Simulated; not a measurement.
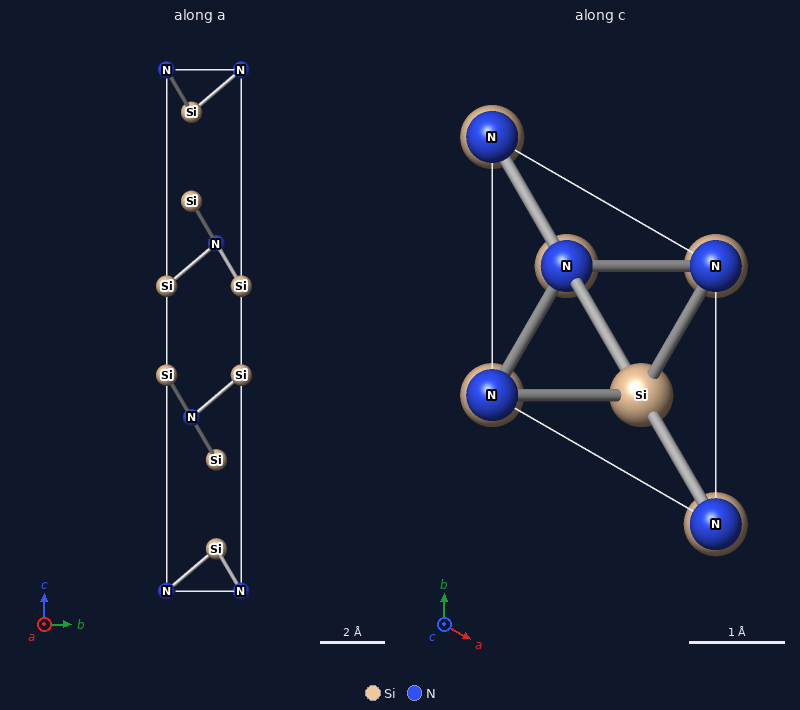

A ball-and-stick rendering, viewed along the a axis and along the c axis. The wireframe shows the conventional unit cell.

Si₂N, space group R-3m (No. 166), a = 2.72 Å, b = 2.72 Å, c = 16.41 Å, α = 90.00°, β = 90.00°, γ = 120.00°.

Method: DFT PBE, scalar-relativistic, plane waves, PAW; a 420 eV plane-wave basis, k-points about 0.15 Å⁻¹ apart, Gaussian smearing of 0.1 eV, no spin polarisation.

Question: Classify it as metallic or gapped, with the value.

Answer: No gap: in this calculation bands cross the Fermi level.

Question: Which way would the volume go on relaxing?

Answer: The computed pressure is 0.0 GPa, close to zero.

Origin of the cell: a structure type filled with these elements by a generator (whether the compound takes this form wasn't checked). Earlier steps of the study may have refined or changed the cell and positions. The program was used for an electronic-structure calculation on it.

Time and hardware: the PBE single point behind this (3 atoms in its input) took 61 s of wall time on one thread of Arm Neoverse V1, with a peak memory of 0.57 GiB. The host was shared, and the program was a development build.
